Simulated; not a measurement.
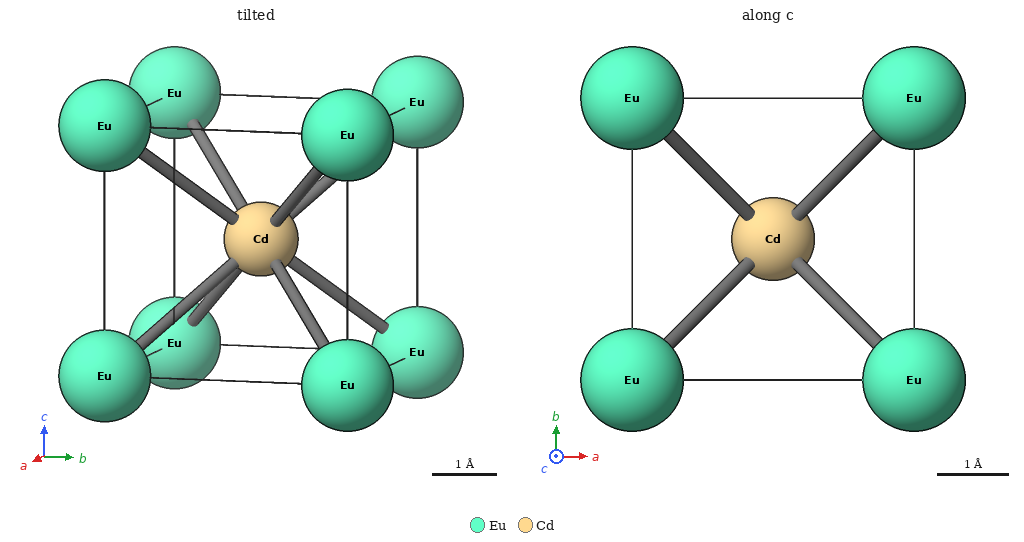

Ball-and-stick representation of a periodic structure, projected slightly off an axis and along the c axis. Lines trace the edges of the conventional unit cell.

EuCd, caesium chloride (CsCl, B2) type, space group Pm-3m (No. 221), a = 3.986 Å, b = 3.986 Å, c = 3.986 Å, α = 90.00°, β = 90.00°, γ = 90.00°. The structure comes from a structure type filled with these elements by a generator (whether the compound takes this form wasn't checked). Earlier steps of the study, as a rule a relaxation of our own, may have changed the cell and positions, so they can lie some per cent off the listed ones. The program was used for an electronic-structure calculation on it.

This one geometry was computed with an electronic-structure code (DFT, plane waves, PAW) at four levels of theory: PBE+U (U_eff = 3.00 eV on Eu f), PBE+U (U_eff = 2.00 eV on Eu f), PBE+U (U_eff = 6.00 eV on Eu f) and PBE+U (U_eff = 7.00 eV on Eu f).

> How does the band gap change with the level of theory?

All levels give a metal.

> Collect the results in a table.

| level | cutoff (eV) | k-mesh of the run's cell | gap (eV) | pressure (GPa) | absolute moment (μB/atom) |
| --- | --- | --- | --- | --- | --- |
| PBE+U (U_eff = 3.00 eV on Eu f) | 420 | 8×8×4 | metal | -0.4 | 3.67 |
| PBE+U (U_eff = 2.00 eV on Eu f) | 420 | 8×8×4 | metal | -0.6 | 3.66 |
| PBE+U (U_eff = 6.00 eV on Eu f) | 420 | 8×8×4 | metal | 0.0 | 3.68 |
| PBE+U (U_eff = 7.00 eV on Eu f) | 420 | 8×8×4 | metal | 0.1 | 3.68 |

Gaps are taken on the k-mesh, the band path or extra points of each run.

Run times: 4 timed runs behind this (inputs of 4 atoms) took 21 s to 1.7 min of wall time each, on 2 threads of Arm Neoverse V2. Launch command: `dft run input.yaml --threads 2 --pin off --max-ram 2662MiB --backend cpu --events-out ev --progress --plain --runs-dir out`. The hosts were shared, so the times are rough. The program was a development build.
